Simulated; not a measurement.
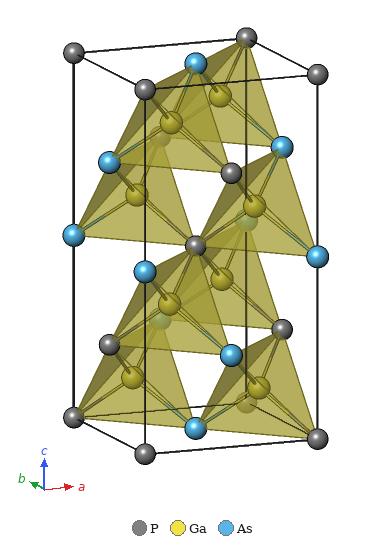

We look at a polyhedral model of the crystal slightly off an axis. The wireframe shows the conventional unit cell.

Ga2AsP, space group I-42d (No. 122), a = 5.558 Å, b = 5.558 Å, c = 11.106 Å, α = 90.00°, β = 90.00°, γ = 90.00°. The starting point was a structure type filled with these elements by a generator (whether the compound takes this form wasn't checked). Earlier steps of the study, as a rule a relaxation of our own, may have changed the cell and positions, so they can lie some per cent off the listed ones. An electronic-structure calculation with the program was run on it.

This one geometry was computed with an electronic-structure code (DFT, plane waves, PAW) at five levels of theory: r2SCAN, PBE0, HSE06, PBE and PBE with spin-orbit coupling. It was relaxed beforehand with r2SCAN.

**Which level gives the highest pressure at this volume, and what does that say about its equilibrium volume?**

Highest: PBE (2.6 GPa) and PBE with spin-orbit coupling (2.6 GPa), which points to the largest equilibrium volume. Lowest, with the smallest volume: r2SCAN (0.0 GPa) and PBE0 (0.4 GPa). Levels within 0.5 GPa of each other can't be told apart.

**How does the band gap change with the level of theory?**

PBE with spin-orbit coupling: a gap of 1.07 eV, direct; PBE: a gap of 1.13 eV, direct; r2SCAN: a gap of 1.65 eV, direct; HSE06: a gap of 2.06 eV, direct; PBE0: a gap of 2.66 eV, direct.

**Collect the results in a table.**

| level | cutoff (eV) | k-mesh of the run's cell | gap (eV) | pressure (GPa) |
| --- | --- | --- | --- | --- |
| r2SCAN | 500 | 6×6×6 | 1.65 | 0.0 |
| PBE0 | 420 | 4×4×4 | 2.66 | 0.4 |
| HSE06 | 420 | 4×4×4 | 2.06 | 0.6 |
| PBE | 420 | 6×6×6 | 1.13 | 2.6 |
| PBE with spin-orbit coupling | 420 | 6×6×6 | 1.07 | 2.6 |

Gaps are taken on the k-mesh, the band path or extra points of each run.

Timing: 5 timed runs behind this (inputs of 8 atoms) took 17 s to 3.3 min of wall time each (median 75 s), on 4 threads of Arm Neoverse V2. Of these: PBE band structure, 17 s; r2SCAN single point, 20 s; PBE0 single point, 3.3 min; HSE06 single point, 3.3 min. Launch command: `dft run input.yaml --threads 4 --pin off --max-ram 6451MiB --backend cpu --events-out ev --progress --plain --runs-dir out`. Each time covers all that its run computed. The hosts were shared, so the times are rough. The program was a development build.
